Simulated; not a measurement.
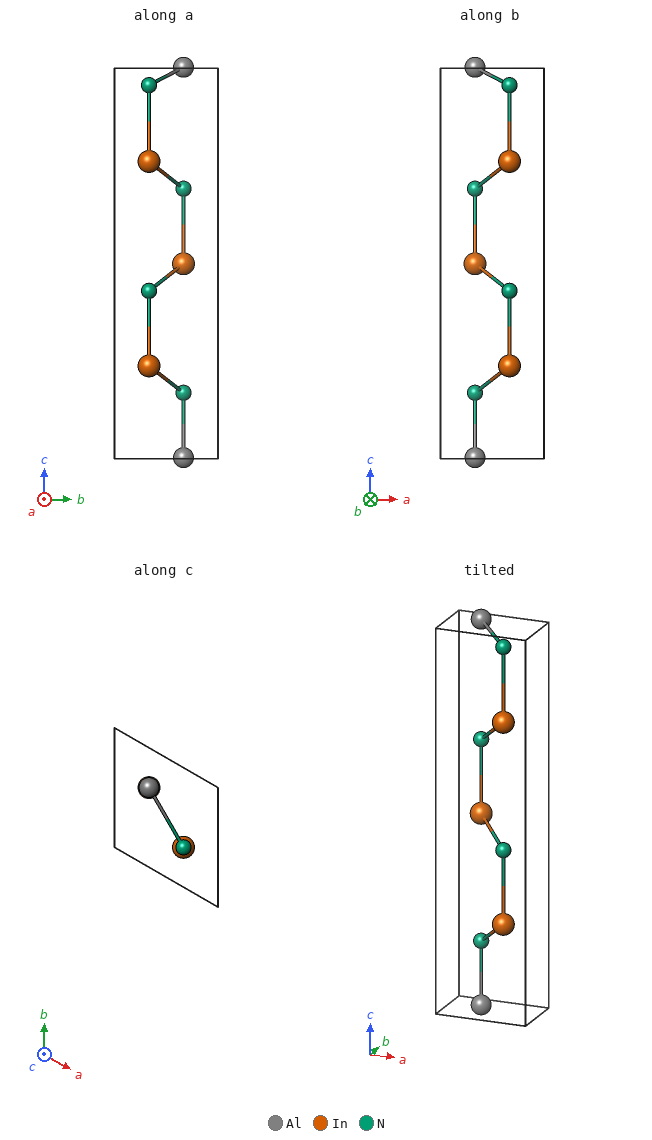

Crystal structure, ball-and-stick style, seen along the a axis, along the b axis, along the c axis and slightly off an axis. Lines trace the edges of the conventional unit cell.

Lattice parameters: a = 3.4297 Å, b = 3.4297 Å, c = 11.2086 Å, α = 90.000°, β = 90.000°, γ = 120.000°.

> From the views, write a CIF with its space group and independent sites, with free fractional coordinates to two decimals.

```cif
data_structure
_symmetry_space_group_name_H-M 'P 3 m 1'
_symmetry_Int_Tables_number 156
_cell_length_a 3.4297
_cell_length_b 3.4297
_cell_length_c 11.2086
_cell_angle_alpha 90.000
_cell_angle_beta 90.000
_cell_angle_gamma 120.000
_cell_volume 114.18
loop_
_atom_site_label
_atom_site_type_symbol
_atom_site_symmetry_multiplicity
_atom_site_Wyckoff_symbol
_atom_site_fract_x
_atom_site_fract_y
_atom_site_fract_z
_atom_site_occupancy
Al1 Al 1 b 0.3333 0.6667 0.00 1
In1 In 1 b 0.3333 0.6667 0.50 1
In2 In 1 c 0.6667 0.3333 0.24 1
In3 In 1 c 0.6667 0.3333 0.76 1
N1 N 1 b 0.3333 0.6667 0.17 1
N2 N 1 b 0.3333 0.6667 0.69 1
N3 N 1 c 0.6667 0.3333 0.43 1
N4 N 1 c 0.6667 0.3333 0.96 1
```

The cell started as a structure type filled with these elements by a generator (whether the compound takes this form wasn't checked). Earlier steps of the study may have refined or changed the cell and positions. It went into a calculation with the program.
